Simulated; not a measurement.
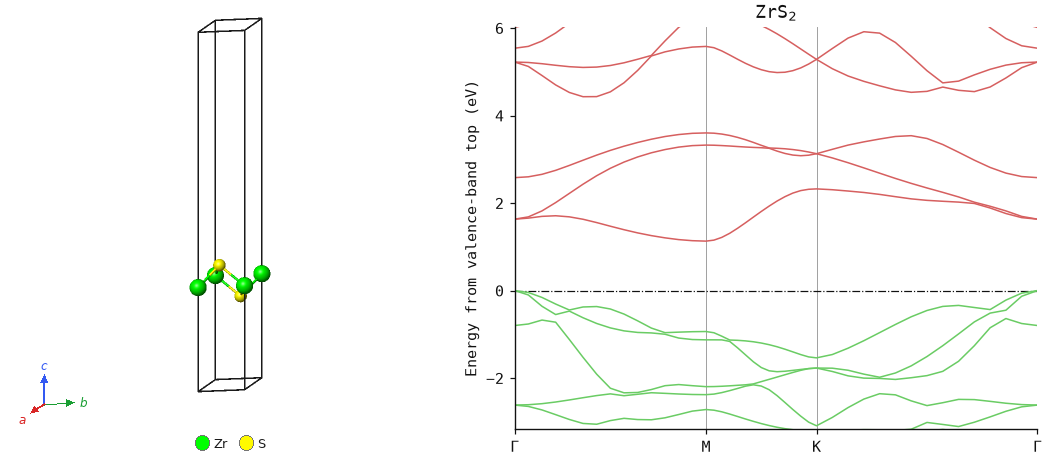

Band structure, beside the structure. Energies are counted from the top of the valence band.

Calculation on ZrS2 (sheet), 3 atoms in the cell; a = 3.69 Å, b = 3.69 Å, c = 29.35 Å, α = 90.00°, β = 90.00°, γ = 120.00°.

DFT PBEsol, scalar-relativistic, plane waves, PAW, no spin polarisation, 12×12×1 k mesh, 420 eV cutoff.

Is there a gap? Give its size, its kind and where the band edges lie.

Answer. The material is gapped. The gap along this path is 1.13 eV and indirect, from the valence-band top at Γ to the conduction-band bottom at M; the smallest direct gap is 1.63 eV, at Γ.

How many bands meet at the valence-band top?

Answer. Two bands meet at the valence-band top at Γ: it is doubly degenerate (spin aside).

What are the direct gaps at M, Γ and K?

Answer. The direct gaps are 2.07 eV at M, 1.63 eV at Γ and 3.86 eV at K.

How much do the top valence band and the lowest conduction band disperse along the path?

Answer. The top valence band spans 1.5 eV and the lowest conduction band 1.2 eV.

The structure is an invented one, so it need not be a known or stable phase.

Timing: the PBEsol single point behind this (3 atoms in its input) took 93 s of wall time on one thread of Arm Neoverse N1, with a peak memory of 0.51 GiB. The command was `dft run input.yaml --threads 1 --pin off --max-ram 2560MiB --backend cpu --events-out ev --progress --plain --runs-dir out`. The host was shared, and the program was a development build.
